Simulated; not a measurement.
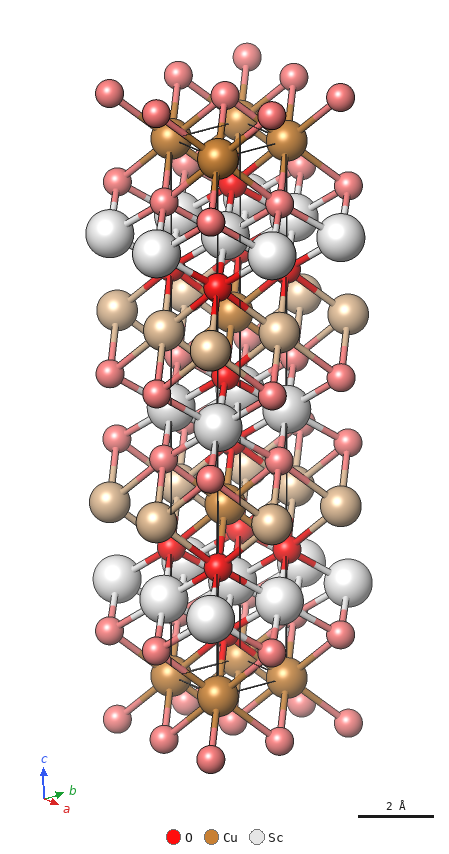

The image is a ball-and-stick drawing of a crystal, viewed slightly off an axis. Thin lines show the drawn cell (a repeat of the simulation cell), with boundary atoms drawn in all their periodic places. Atoms outside the box are added where they are bonded to one inside, in fainter colours.

ScCuO2, a = 3.177 Å, b = 3.220 Å, c = 14.775 Å, α = 90.00°, β = 90.00°, γ = 121.34°. Strictly the space group is P-1 (No. 2, within 0.01 Å). It is a distorted form of a rhombohedral (trigonal R) structure, space group R-3m (No. 166) within 0.25 Å: α-NaFeO₂ type. The structure comes from a structure type filled with these elements by a generator (whether the compound takes this form wasn't checked). The cell was then strained or its atoms displaced on purpose. It was run through an electronic-structure code as a DFT input.

This one geometry was computed with an electronic-structure code (DFT, plane waves, PAW) at three levels of theory: PBE, HSE06 and r2SCAN. It was relaxed with r2SCAN and then strained.

### Which level gives the highest pressure at this volume, and what does that say about its equilibrium volume?

Highest: PBE (4.4 GPa), which points to the largest equilibrium volume. Lowest, with the smallest volume: HSE06 (0.5 GPa) and r2SCAN (0.1 GPa). Levels within 0.5 GPa of each other can't be told apart.

### How does the band gap change with the level of theory?

PBE: a gap of 0.88 eV, indirect; r2SCAN: a gap of 1.31 eV, indirect; HSE06: a gap of 2.86 eV, indirect.

### Collect the results in a table.

| level | cutoff (eV) | k-mesh of the run's cell | gap (eV) | pressure (GPa) |
| --- | --- | --- | --- | --- |
| PBE | 420 | 10×10×10 | 0.88 | 4.4 |
| HSE06 | 420 | 6×6×6 | 2.86 | 0.5 |
| r2SCAN | 500 | 10×10×10 | 1.31 | 0.1 |

Gaps are taken on the k-mesh, the band path or extra points of each run.

Wall time of the runs with 4 atoms in the input: PBE single point, 7.2 s; r2SCAN single point, 13 s; HSE06 single point, 75 s. They ran on 4 threads (processor not recorded). Launch command: `dft run input.yaml --threads 4 --pin off --max-ram 3686MiB --backend cpu --events-out ev --progress --plain --runs-dir out`. This isn't a like-for-like benchmark. The program was a development build.
